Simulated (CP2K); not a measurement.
MoTe₂: single-point calculation

The run: single-point calculation of MoTe₂ (P-3m1, 3 atoms in the cell). Method and program: DFT, PBE, Gaussian and plane waves, basis DZVP-MOLOPT-SR-GTH, GTH potentials (CP2K 2026.2).

The structure was built on a prototype by a generator. The geometry comes from this level: r2scan-rvv10.

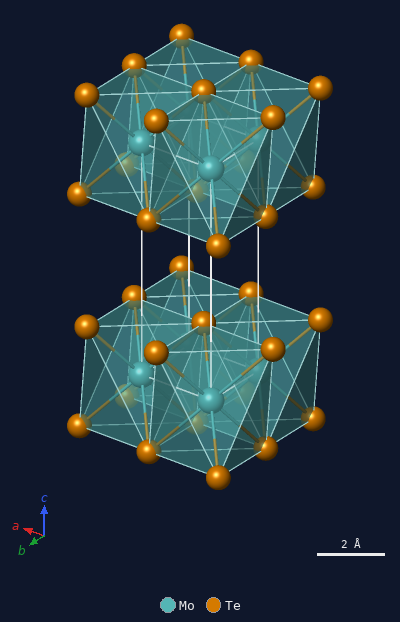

*The input geometry (polyhedral view of the cell of the calculation, seen at an oblique angle; polyhedra are completed across the faces of the cell).*

### Results in brief

| quantity | value |
| --- | --- |
| outcome | converged |
| space group (tolerance 0.01 Å) | P-3m1 (164) |
| electrons treated | 26 |
| free energy | −2301.0404 eV |
| band gap | none (metallic) |
| pressure | 3.69 GPa |
| largest force (length of the vector) | 0.369 eV/Å |
| hardware | 2 threads of Arm Neoverse V1, 24 GiB of memory available, shared host |
| wall time | 22 s (CPU time 39 s) |
| peak memory | 0.27 GiB |

### Input
```
&GLOBAL
 PROJECT run
 RUN_TYPE ENERGY_FORCE
 PRINT_LEVEL LOW
&END GLOBAL
&FORCE_EVAL
 METHOD QS
 STRESS_TENSOR ANALYTICAL
 &DFT
  BASIS_SET_FILE_NAME BASIS_MOLOPT
  POTENTIAL_FILE_NAME GTH_POTENTIALS
  &QS
   EXTRAPOLATION USE_GUESS
  &END QS
  &MGRID
   CUTOFF 350
   REL_CUTOFF 50
  &END MGRID
  &XC
   &XC_FUNCTIONAL PBE
   &END XC_FUNCTIONAL
  &END XC
  &KPOINTS
   SCHEME MONKHORST-PACK 5 5 3
   SYMMETRY F
   FULL_GRID F
  &END KPOINTS
  &SCF
   ADDED_MOS 9
   EPS_SCF 1e-6
   MAX_SCF 80
   &DIAGONALIZATION
   &END DIAGONALIZATION
   &MIXING
    METHOD BROYDEN_MIXING
    ALPHA 0.3
   &END MIXING
   &SMEAR
    METHOD FERMI_DIRAC
    ELECTRONIC_TEMPERATURE [K] 232
   &END SMEAR
   &PRINT
    &ITERATION_INFO
    &END ITERATION_INFO
   &END PRINT
  &END SCF
  &PRINT
   &BAND_STRUCTURE
    FILE_NAME bands.bs
    ADDED_MOS 6
    &KPOINT_SET
     UNITS B_VECTOR
     SPECIAL_POINT 0.00000000 0.00000000 0.00000000
     NPOINTS 0
    &END KPOINT_SET
    &KPOINT_SET
     UNITS B_VECTOR
     SPECIAL_POINT 0.50000000 0.00000000 0.00000000
     NPOINTS 0
    &END KPOINT_SET
    &KPOINT_SET
     UNITS B_VECTOR
     SPECIAL_POINT 0.33333333 0.33333333 0.00000000
     NPOINTS 0
    &END KPOINT_SET
    &KPOINT_SET
     UNITS B_VECTOR
     SPECIAL_POINT 0.00000000 0.00000000 0.50000000
     NPOINTS 0
    &END KPOINT_SET
    &KPOINT_SET
     UNITS B_VECTOR
     SPECIAL_POINT 0.50000000 0.00000000 0.50000000
     NPOINTS 0
    &END KPOINT_SET
    &KPOINT_SET
     UNITS B_VECTOR
     SPECIAL_POINT 0.33333333 0.33333333 0.50000000
     NPOINTS 0
    &END KPOINT_SET
    &KPOINT_SET
     UNITS B_VECTOR
     SPECIAL_POINT 0.23333333 0.23333333 0.50000000
     NPOINTS 0
    &END KPOINT_SET
   &END BAND_STRUCTURE
  &END PRINT
 &END DFT
 &SUBSYS
  &CELL
   A 3.51945452 0.00000000 0.00000000
   B -1.75972726 3.04793702 0.00000000
   C 0.00000000 -0.00000000 7.21445289
  &END CELL
  &COORD
   SCALED
   Mo 0.00000000 0.00000000 0.00000000
   Te 0.33333333 0.66666667 0.25341561
   Te 0.66666667 0.33333333 0.74658439
  &END COORD
  &KIND Mo
   BASIS_SET DZVP-MOLOPT-SR-GTH
   POTENTIAL GTH-PBE
  &END KIND
  &KIND Te
   BASIS_SET DZVP-MOLOPT-SR-GTH
   POTENTIAL GTH-PBE
  &END KIND
 &END SUBSYS
 &PRINT
  &STRESS_TENSOR
  &END STRESS_TENSOR
  &FORCES
  &END FORCES
 &END PRINT
&END FORCE_EVAL
```

Launch command:
```bash
cp2k.psmp -i run.inp
```

### Log
```
fu_2ki

 CP2K| version string:                                       CP2K version 2026.2
 CP2K|            -lib tblite libvori libbqb
 CP2K| Input file name                                                   run.inp

 GLOBAL| Force Environment number                                              1
 GLOBAL| Cholesky decomposition library                                ScaLAPACK
 GLOBAL| Direct generalized diagonalization requested                          F
 GLOBAL| Matrix multiplication library                                 ScaLAPACK

 GENERATE|  Preliminary Number of Bonds generated:                             0
 GENERATE|  Achieved consistency in connectivity generation.

 *******************************************************************************
 *******************************************************************************
 **                                                                           **
 **     #####                         ##              ##                      **
 **    ##   ##            ##          ##              ##                      **
 **   ##     ##                       ##            ######                    **
 **   ##     ##  ##   ##  ##   #####  ##  ##   ####   ##    #####    #####    **
 **   ##     ##  ##   ##  ##  ##      ## ##   ##      ##   ##   ##  ##   ##   **
 **   ##  ## ##  ##   ##  ##  ##      ####     ###    ##   ######   ######    **
 **    ##  ###   ##   ##  ##  ##      ## ##      ##   ##   ##       ##        **
 **     #######   #####   ##   #####  ##  ##  ####    ##    #####   ##        **
 **           ##                                                    ##        **
 **                                                                           **
 **                                                ... make the atoms dance   **
 **                                                                           **
 **                      J. Chem. Phys. 152, 194103 (2020)                    **
 **                                                                           **
 *******************************************************************************

 TOTAL NUMBERS AND MAXIMUM NUMBERS

  Total number of            - Atomic kinds:                                   2
                             - Atoms:                                          3
                             - Shell sets:                                     3
                             - Shells:                                        18
                             - Primitive Cartesian functions:                 17
                             - Cartesian basis functions:                     59
                             - Spherical basis functions:                     52

  Maximum angular momentum of- Orbital basis functions:                        3
                             - Local part of the GTH pseudopotential:          2
                             - Non-local part of the GTH pseudopotential:      4

 SCF PARAMETERS         Density guess:                                    ATOMIC
                        --------------------------------------------------------
                        max_scf:                                              80
                        max_scf_history:                                       0
                        max_diis:                                              4
                        --------------------------------------------------------
                        eps_scf:                                        1.00E-06
                        eps_scf_history:                                0.00E+00
                        eps_diis:                                       1.00E-01
                        eps_eigval:                                     1.00E-05
                        --------------------------------------------------------
                        level_shift [a.u.]:                             0.000000
                        added MOs                                         9    0
                        --------------------------------------------------------
                        Mixing method:                            BROYDEN_MIXING
                                                charge density mixing in g-space
                        --------------------------------------------------------
                        Smear method:                                FERMI_DIRAC
                        Electronic temperature [K]:                        232.0
                        Electronic temperature [a.u.]:                  7.35E-04
                        Accuracy threshold:                             1.00E-10
                        --------------------------------------------------------
                        No outer SCF

 Extrapolation method: initial_guess

 Number of electrons:                                                         26
 Number of occupied orbitals:                                                 13
 Number of molecular orbitals:                                                22

 Number of orbital functions:                                                 52
 Number of independent orbital functions:                                     52

 SCF WAVEFUNCTION OPTIMIZATION

  ------------------------------------------------------------------------------
     1 NoMix/Diag. 0.30E+00    0.7     0.85720208       -84.9319197387 -8.49E+01
     2 Broy./Diag. 0.30E+00    1.2     0.23310707       -86.2400999736 -1.31E+00
     3 Broy./Diag. 0.30E+00    1.2     0.09479064       -84.3739992037  1.87E+00
     4 Broy./Diag. 0.30E+00    1.2     0.02802769       -84.7012919761 -3.27E-01
     5 Broy./Diag. 0.30E+00    1.2     0.01619564       -84.4749627246  2.26E-01
     6 Broy./Diag. 0.30E+00    1.2     0.00658980       -84.5965201172 -1.22E-01
     7 Broy./Diag. 0.30E+00    1.2     0.00085062       -84.5508345119  4.57E-02
     8 Broy./Diag. 0.30E+00    1.2     0.00043170       -84.5602294707 -9.39E-03
     9 Broy./Diag. 0.30E+00    1.2     0.00002848       -84.5617033219 -1.47E-03
    10 Broy./Diag. 0.30E+00    1.2     0.00006404       -84.5617563437 -5.30E-05
    11 Broy./Diag. 0.30E+00    1.2     0.00000875       -84.5617171970  3.91E-05
    12 Broy./Diag. 0.30E+00    1.2     0.00000290       -84.5616825782  3.46E-05
    13 Broy./Diag. 0.30E+00    1.2     0.00000170       -84.5616754814  7.10E-06
    14 Broy./Diag. 0.30E+00    1.2     0.00000015       -84.5616752051  2.76E-07

  *** SCF run converged in    14 steps ***

  Electronic density on regular grids:        -26.0000000000        0.0000000000
  Core density on regular grids:               25.9999999960       -0.0000000040
  Total charge density on r-space grids:       -0.0000000040
  Total charge density g-space grids:          -0.0000000040

  Overlap energy of the core charge distribution:               0.00000000006138
  Self energy of the core charge distribution:               -163.90591622339872
  Core Hamiltonian energy:                                     36.28605161499176
  Hartree energy:                                              54.62478156274145
  Exchange-correlation energy:                                -11.56658885195920
  Electronic entropic energy:                                  -0.00000330754794
  Fermi energy:                                                 0.29677255494217

  Total energy:                                               -84.56167520511303
  Total energy (extrapolated to T->0):                        -84.56167355133907

 KPOINTS| Band Structure Calculation
 KPOINTS| Number of k-point sets                                               7
 KPOINTS| Number of added MOs/bands                                            6
 KPOINTS| Number of k-points in set    1                                       1
 KPOINTS| In units of b-vector [2pi/Bohr]
 KPOINTS| Special point     1 not specifi     0.000000     0.000000     0.000000
 KPOINTS| Time for k-point line                                            0.005
 KPOINTS| Number of k-points in set    2                                       1
 KPOINTS| In units of b-vector [2pi/Bohr]
 KPOINTS| Special point     1 not specifi     0.500000     0.000000     0.000000
 KPOINTS| Time for k-point line                                            0.005
 KPOINTS| Number of k-points in set    3                                       1
 KPOINTS| In units of b-vector [2pi/Bohr]
 KPOINTS| Special point     1 not specifi     0.333333     0.333333     0.000000
 KPOINTS| Time for k-point line                                            0.005
 KPOINTS| Number of k-points in set    4                                       1
 KPOINTS| In units of b-vector [2pi/Bohr]
 KPOINTS| Special point     1 not specifi     0.000000     0.000000     0.500000
 KPOINTS| Time for k-point line                                            0.005
 KPOINTS| Number of k-points in set    5                                       1
 KPOINTS| In units of b-vector [2pi/Bohr]
 KPOINTS| Special point     1 not specifi     0.500000     0.000000     0.500000
 KPOINTS| Time for k-point line                                            0.005
 KPOINTS| Number of k-points in set    6                                       1
 KPOINTS| In units of b-vector [2pi/Bohr]
 KPOINTS| Special point     1 not specifi     0.333333     0.333333     0.500000
 KPOINTS| Time for k-point line                                            0.005
 KPOINTS| Number of k-points in set    7                                       1
 KPOINTS| In units of b-vector [2pi/Bohr]
 KPOINTS| Special point     1 not specifi     0.233333     0.233333     0.500000
 KPOINTS| Time for k-point line                                            0.005

 ENERGY| Total FORCE_EVAL ( QS ) energy [hartree]            -84.561677385283829

 FORCES| Atomic forces [hartree/bohr]
 FORCES|   Atom     x               y               z               |f|
 FORCES|      1 -6.36190197E-14  3.26792654E-09  1.17002833E-08   1.21480852E-08
 FORCES|      2 -2.32227351E-08  2.08935332E-08  7.17502528E-03   7.17502528E-03
 FORCES|      3  2.32228175E-08 -2.41607470E-08 -7.17503698E-03   7.17503698E-03
 FORCES| Sum     1.87286206E-14  7.12771605E-13  9.96974205E-13
 FORCES| Total atomic force                                       1.22570457E-12

 STRESS| Analytical stress tensor [bar]
 STRESS|                        x                   y                   z
 STRESS|      x        3.51696945070E+04   7.22879247433E-01  -2.82487326608E-02
 STRESS|      y        7.22879247433E-01   3.51705782099E+04   1.03566596216E-03
 STRESS|      z       -2.82487326608E-02   1.03566596216E-03   4.04913563830E+04
 STRESS| 1/3 Trace                                             3.69438763666E+04
 STRESS| Determinant                                           5.00853172529E+13

 STRESS| Eigenvectors and eigenvalues of the analytical stress tensor [bar]
 STRESS|                        1                   2                   3
 STRESS| Eigenvalues   3.51692891352E+04   3.51709835816E+04   4.04913563831E+04
 STRESS|      x           0.872218136323      0.489117084798     -0.000005308228
 STRESS|      y          -0.489117084804      0.872218136336      0.000000193924
 STRESS|      z           0.000004724784      0.000002427200      0.999999999986
```

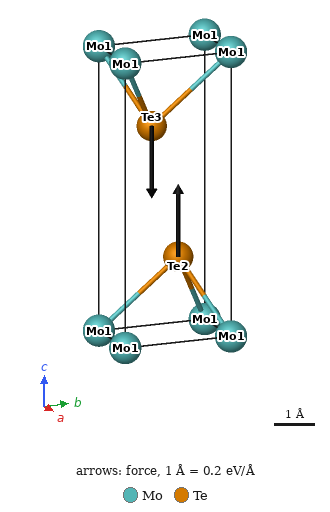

*Forces on the atoms as black arrows (ball-and-stick view of the cell of the calculation, seen slightly off an axis; atoms are numbered from 1 in the order of the input).*

The largest act on Te2, Te3 (0.37 eV/Å). The geometry is not a stationary point of this energy.
